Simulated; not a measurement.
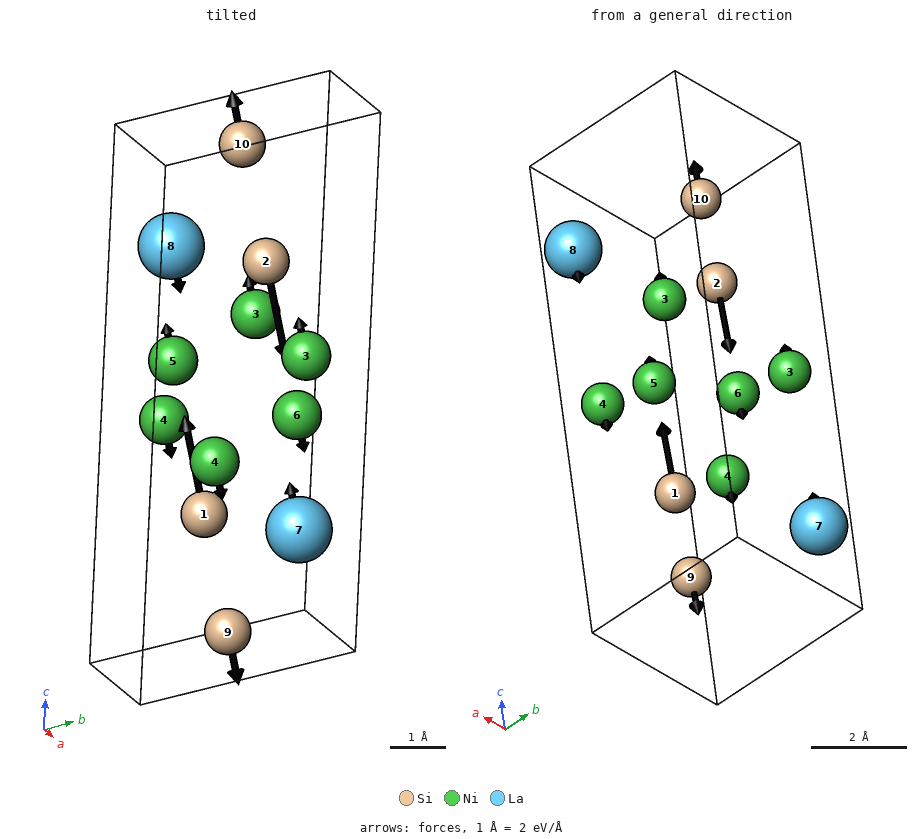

A spheres-only rendering, viewed slightly off an axis and from a general direction. Lines trace the edges of the simulation cell. The arrows are the computed forces on the atoms.

System: LaSi$_{2}$Ni$_{2}$. Computational set-up: unnamed code, DFT, PAW plane waves, PBE, a 420 eV plane-wave basis, 6×6×6 k-mesh, Fermi-Dirac smearing of 0.056 eV, no spin polarisation (a spin-restricted run, not always the ground state).

Question: Could this be the end point of a relaxation?

Answer: No. The atoms still feel forces of up to about 3 eV/Å, far above a usual threshold of 0.01 to 0.03 eV/Å.

Question: Which atom is pushed hardest?

Answer: Si1 and Si2, about 3 eV/Å.

The model is a generated cell, made by putting these elements into a known structure type (the compound may or may not exist in this form); its atoms and cell weren't optimised. It went into a calculation with the program.

The run behind this (10 atoms in its input) took 27 s on one thread (processor not recorded). The program was a development build.
